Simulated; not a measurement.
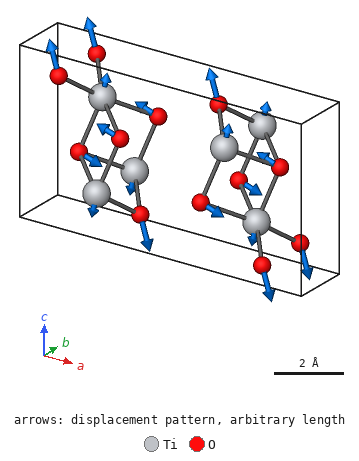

One vibrational mode of solid TiO₂ (a generated structure) at the zone centre. The blue arrows are the displacements of the atoms (eigenvector over the root of the mass), of arbitrary overall length and sign. A ball-and-stick model of the conventional cell (2 times the calculation's cell), seen slightly off an axis. Lengths and directions refer to the drawn axes.

The calculation used an electronic-structure code, DFT PBE+D3(BJ), scalar-relativistic, plane waves, PAW. (plane-wave cutoff 420 eV; k-point mesh 8 × 8 × 6; occupations fixed; no spin polarisation)

Frequencies are those without the non-analytic (LO–TO) term.

Give the symmetry, activity and frequency of this mode.

This is the A_g mode at 9.5 THz, optical level 5 of 14, counted from below (close levels taken together), Raman-active by symmetry. Atoms of one kind move against one another, with no net shift of any sublattice; the kinetic energy is shared as O 69 %, Ti 31 %.

Time and hardware: the PBE+D3(BJ) phonon run behind this took 11 min (wall time) on one thread of Arm Neoverse V2, with a peak memory of 1.8 GiB. The host was shared with other jobs. The program was a development build.
